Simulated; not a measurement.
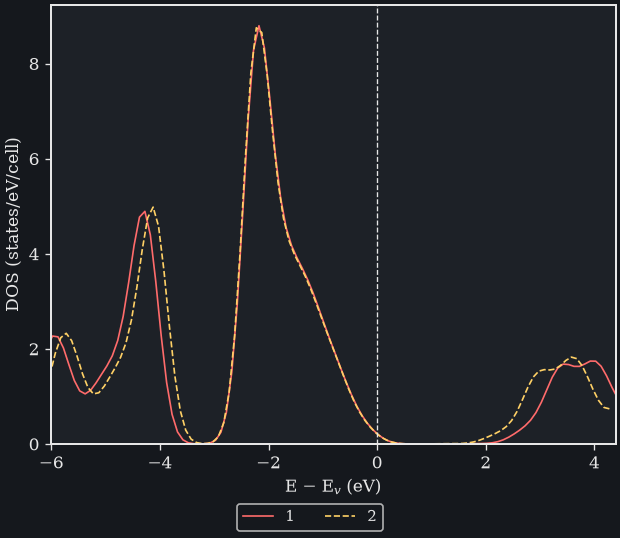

Total densities of states of tetragonally strained zincblende CuI, space group I-4m2 (No. 119), 2 atoms in the primitive cell, relaxed with r2SCAN, then under −3.16 % biaxial xy strain (a = 4.125 Å, c = 6.024 Å (tetragonal axes)), by two methods on the same cell. The DOS curves are built from the levels of the k mesh with Gaussians 0.55 eV wide, which also blur the band edges; ripples of that width can come from the mesh. Each is counted from its own valence-band top.

Which curve is which? The methods: PBE, r2SCAN.

Answer. 1 is r2SCAN; 2 is PBE. r2SCAN gives a gap of 1.85 eV and PBE gives a gap of 1.33 eV.

Settings. r2SCAN: built-in PAW set, no spin polarisation, no spin-orbit coupling, 8×8×8 k mesh, 500 eV cutoff, fixed occupations. PBE: built-in PAW set, no spin polarisation, no spin-orbit coupling, 8×8×8 k mesh, 420 eV cutoff, Fermi-Dirac smearing of 0.02 eV.

Gaps are the smallest over all k points computed. The cell is at 3 GPa in r2SCAN and 5 GPa in PBE. Spin-orbit coupling is left out, which matters for I. LDA, GGA and most meta-GGA functionals understate gaps. r2SCAN: the PAW data sets were made with another functional.

Wall times with 2 atoms in the input: PBE single point, 2.7 s; r2SCAN single point, 6.5 s. They ran on 4 threads (processor not recorded). Each time covers all that its run computed. The program was a development build.
